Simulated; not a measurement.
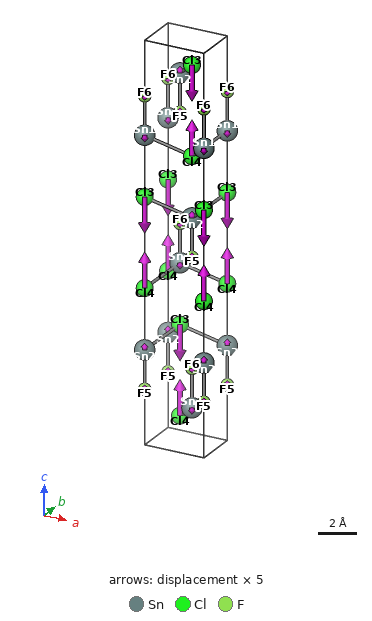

A relaxation of solid SnClF (built on the YOF-166 type type). The starting structure is drawn; purple arrows show the displacements (the part carried along by the change of the cell is left out), magnified 5 times.

Style: ball-and-stick. Shown: the conventional cell (3 times the calculation's cell), slightly off an axis. Lengths and directions refer to the drawn axes.

Theory: DFT, r2SCAN+rVV10, plane waves, PAW. Set-up: plane-wave cutoff 500 eV; k-point mesh 6 × 6 × 6; occupations fermi dirac; smearing width 0.03 eV; no spin polarisation; cell and atoms relaxed; force threshold 0.01 eV/Å; at most 120 steps.

### Atoms of which element are displaced furthest, and by how much?

Chlorine: up to 0.41 Å, against 0.08 Å for tin.

### What happened in the run?

The largest moves relative to the cell, 0.41 Å, are those of Cl3 and Cl4. Cl4 goes along +c. Largest moves by element: Cl 0.41 Å, Sn 0.08 Å, F 0.05 Å. Cell: a = b 4.604 → 4.861 Å (+5.6 %), c 22.380 → 20.862 Å (−6.8 %). Volume +3.9 %. Some distances before and after: Sn1–F6 2.180 → 2.058 Å. Among the angles between lasting bonds that change: Cl3–Sn2–F5 110.6° → 98.9°, Cl3–Sn2–Cl3 108.3° → 117.6°, Sn2–Cl3–Sn2 108.3° → 117.6°. The space group stays R-3m (No. 166). Over 9 accepted moves (11 points after the start) the energy falls by 48.3 meV per cell of the calculation. The largest force component goes from 0.097 to 0.0019 eV/Å. Pressure: 0.17 GPa at the start and −0.01 GPa at the end. The line search rejected the trial step at point 2 of the run, counted from 0. The SCF was repeated once at an unchanged geometry on a basis and grid sized afresh for the cell, which shifted the energy by 0.2 meV per cell of the calculation at most. Cost: 3.4 min on 2 threads of Arm Neoverse V1 (shared host), peak memory 1 GiB.
